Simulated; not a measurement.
```yaml
crystal:
  lattice:
    - [6.33960, 0.00000, 0.00000]
    - [0.00000, 6.33960, 0.00000]
    - [0.00000, 0.00000, 6.33960]
  atoms:
    - { symbol: Pb, position: [0.00000, 0.00000, 0.00000] }
    - { symbol: Pb, position: [0.50000, 0.50000, 0.00000] }
    - { symbol: Pb, position: [0.50000, 0.00000, 0.50000] }
    - { symbol: Pb, position: [0.00000, 0.50000, 0.50000] }
    - { symbol: Te, position: [0.50000, 0.00000, 0.00000] }
    - { symbol: Te, position: [0.00000, 0.50000, 0.00000] }
    - { symbol: Te, position: [0.00000, 0.00000, 0.50000] }
    - { symbol: Te, position: [0.50000, 0.50000, 0.50000] }
```

Space group Fm-3m; started from the rocksalt prototype, which need not be the ambient phase; changed on purpose from its base cell (hydrostatic strain -3.0%); computed pressure about 4 GPa in this cell.

All numbers below come from an electronic-structure code, DFT, r2SCAN with spin-orbit coupling, plane waves, PAW.

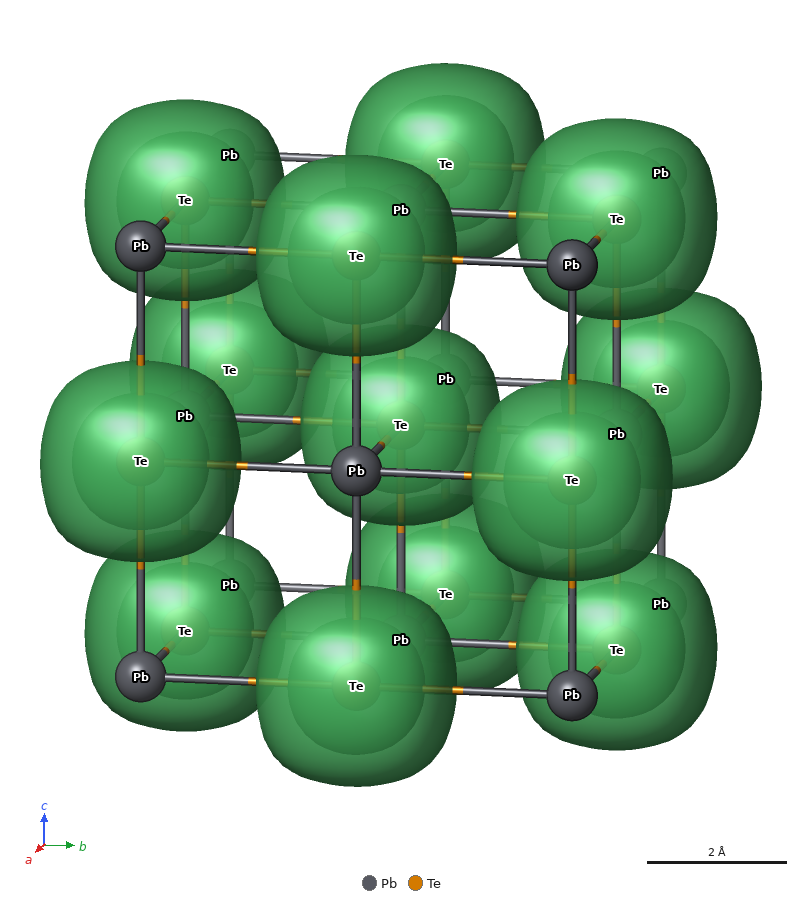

TePb. Isosurface of the electron localisation function at 0.55 (green), seen slightly off an axis. Core shells and regions of very low density are left out. Sticks mark near contacts.

In a PAW calculation such maps are meaningful between the atoms, not at the nuclei.

**Where are the electrons localised?**

The surface consists of four regions wrapped around Te (the valence shell of each), counted in one cell of 8 atoms. Regions shared between cells count once. Profiles from the grid: Te–Pb (3.17 Å): the ELF is about 0.40 at the midpoint and 0.30 at its lowest between the atoms.

Run time: the run behind this (2 atoms in its input) needed 26 s of wall time on one NVIDIA H100 GPU, with 2 threads of AMD EPYC 7R13 (Zen 3). The host was shared, and the program was a development build.
